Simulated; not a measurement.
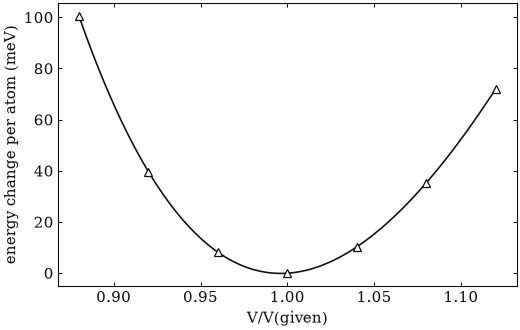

The plot gives the computed energy change per atom against V/V(given) for Bi, space group P6_3/mmc (No. 194).

Starting cell:
```
CELL_PARAMETERS angstrom
3.44334 0.00000 0.00000
-1.72167 2.98202 0.00000
0.00000 0.00000 11.47525
ATOMIC_POSITIONS crystal
Bi 0.00000 0.00000 0.00000
Bi 0.00000 0.00000 0.50000
Bi 0.33333 0.66667 0.25000
Bi 0.66667 0.33333 0.75000
```

Method: plane-wave DFT, scalar-relativistic PAW made under PBE with cores redone for the functional, no dispersion; the given relaxed cell is scaled uniformly, energy at zero smearing counts from the unscaled cell, pressure at the given Fermi-Dirac smearing is positive in compression. Level: LDA, no spin polarisation.

wave cutoff 420 eV; smearing width 0.1 eV; k mesh 12×12×3.

V(given) is 29.46 Å³/atom.

From this curve and the settings, what does the calculation give for the pressure at the same points?

The pressure falls from 10.72 GPa at V/V(given) 0.88 to −5.64 GPa at 1.12, and changes sign near 1.00.

| V/V(given) | pressure (GPa) |
| --- | --- |
| 0.88 | 10.72 |
| 0.92 | 6.21 |
| 0.96 | 2.65 |
| 1.00 | −0.17 |
| 1.04 | −2.42 |
| 1.08 | −4.21 |
| 1.12 | −5.64 |

Run times: 7 timed runs behind this (inputs of 4 atoms) took 5.3 to 10 s of wall time each (median 7.8 s), on 2 threads of Arm Neoverse N1. The hosts were shared, so the times are rough. The program was a development build.
